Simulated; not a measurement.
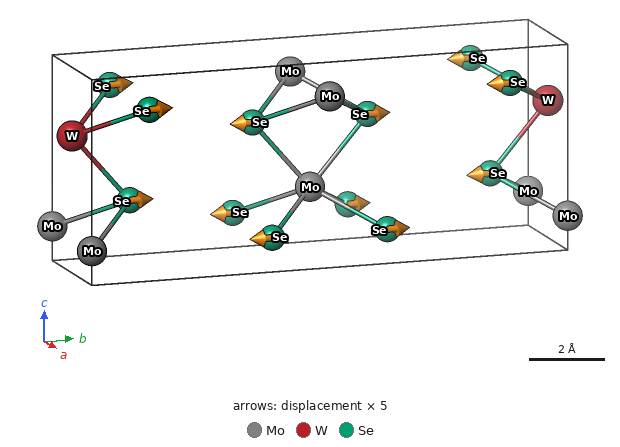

This is a relaxation of solid Mo₃WSe₈ (built on the 2H bulk host type). The starting structure is drawn; orange arrows show the displacements (the part carried along by the change of the cell is left out), 5 times their true length.

Style: ball-and-stick. Shown: the cell of the calculation, slightly off an axis.

Computed with an electronic-structure code, DFT, PBE-D3(BJ), plane waves, PAW. Set-up: plane-wave cutoff 420 eV; k-point mesh 8 × 2 × 4; occupations fermi dirac; smearing width 0.02 eV; no spin polarisation; cell and atoms relaxed; force threshold 0.005 eV/Å.

> What did the optimiser do to the structure, and how much energy did it gain?

The largest moves relative to the cell, 0.14 Å, are those of Se atoms. By element the largest moves are Se 0.14 Å, W 0.01 Å, Mo 0.01 Å. Cell: a 3.266 → 3.278 Å (+0.4 %), b 13.512 → 12.746 Å (−5.7 %), c 5.656 → 5.678 Å (+0.4 %). Volume −4.9 %. Some distances before and after: Se–W 2.496 → 2.532 Å, Mo–Se 2.496 → 2.528 Å. The space group stays Pmm2 (No. 25). After 5 accepted moves (6 points after the start) the energy has fallen by 26.4 meV per atom. The largest force component goes from 1.1 to 0.002 eV/Å. Pressure: 4.04 GPa at the start and 0.00 GPa at the end. The SCF was repeated once at an unchanged geometry on a basis and grid sized afresh for the cell, which shifted the energy by 0.2 meV per atom at most.

Timing: the PBE-D3(BJ) relaxation behind this (12 atoms in its input) took 50 s of wall time on one NVIDIA H100 GPU, with 2 threads of AMD EPYC 7R13 (Zen 3). The machine was shared, so the time is rough. The program was a development build.
